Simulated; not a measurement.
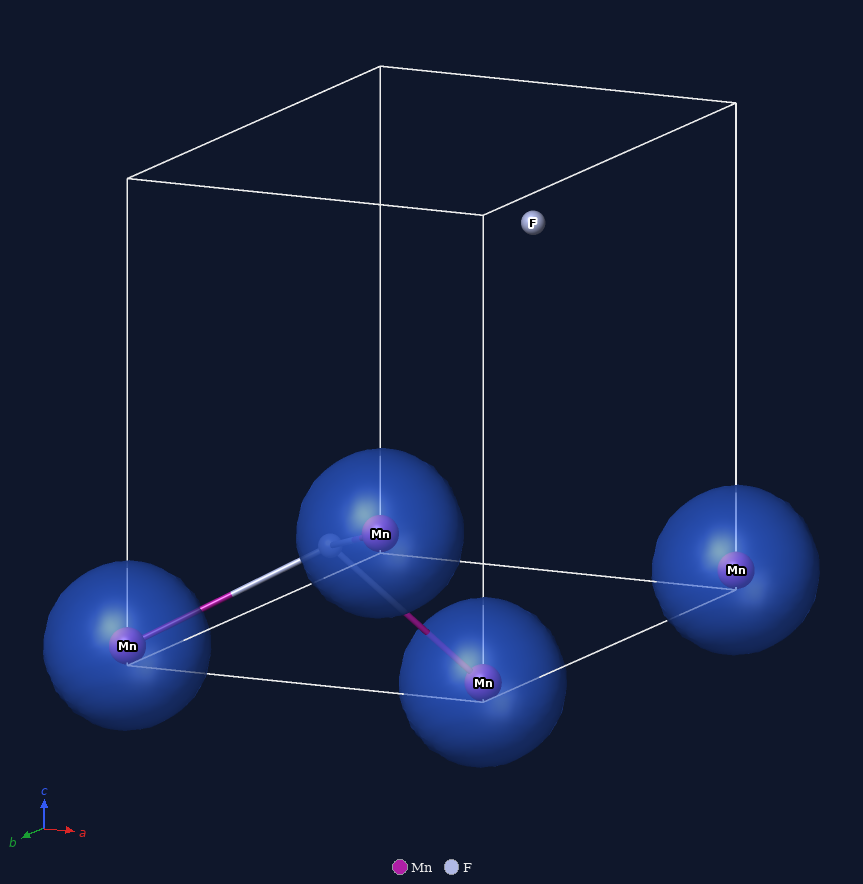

MnF2. Isosurface of the magnetisation density (up minus down) at +0.5 e/Å³ (blue), seen at an oblique angle. Sticks mark near contacts.

Space group P3m1; started from the CdI2 prototype, which need not be the ambient phase; changed on purpose from its base cell (atom 1 (Mn) moved 0.2 A along z); not relaxed (largest force 1.3 eV/Å); Hubbard U of 3.9 eV on Mn d only; spin-polarised.

Method: DFT PBE+U, scalar-relativistic, plane waves, PAW.

In a PAW calculation such maps are meaningful between the atoms, not at the nuclei.

> Describe the spin distribution.

The spin density sits on Mn: +4.2 μB in one cell of 3 atoms, with smaller moments on other sites: F (up to +0.07 μB): parallel moments, as they must be, since the calculation's own cell holds one magnetic site. The cell of the calculation (3 atoms) carries 5.0 μB of net spin moment.

Timing: the PBE+U single point behind this (3 atoms in its input) took 8.6 s on 2 threads of Arm Neoverse V1, with a peak memory of 0.43 GiB. The host was shared with other jobs. The program was a development build.
